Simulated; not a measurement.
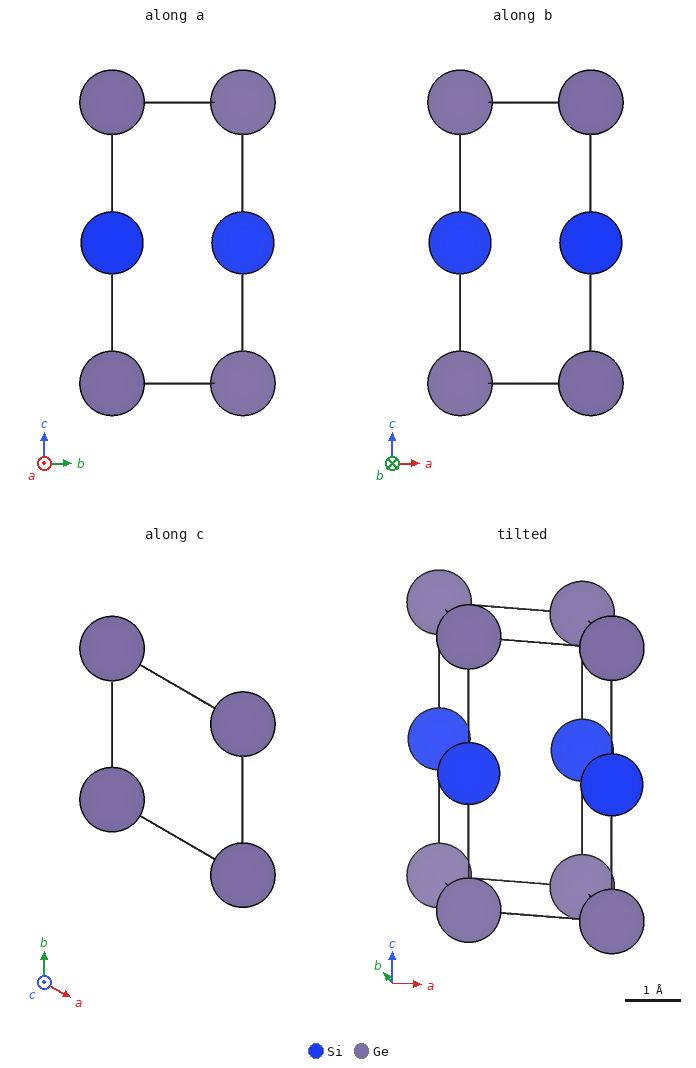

We look at a spheres-only model of the crystal along the a axis, along the b axis, along the c axis and slightly off an axis. The wireframe shows the conventional unit cell.

Lattice parameters: a = 2.770 Å, b = 2.770 Å, c = 5.154 Å, α = 90.00°, β = 90.00°, γ = 120.00°. Put a along x and b in the xy plane.

Set out the cell and atoms as a POSCAR file.

```
Si Ge
1.0
     2.770    0.000    0.000
    -1.385    2.399    0.000
     0.000    0.000    5.154
Si Ge
1 1
Direct
  0.0000 0.0000 0.5000
  0.0000 0.0000 0.0000
```

Origin of the cell: a structure type filled with these elements by a generator (whether the compound takes this form wasn't checked). Earlier steps of the study may have refined or changed the cell and positions. It went into a calculation with the program.

Cost: the PBE single point behind this (2 atoms in its input) took 24 s (wall time) on one thread of Intel Xeon Platinum 8488C (Sapphire Rapids), with a peak memory of 0.56 GiB. The host was shared, and the program was a development build.
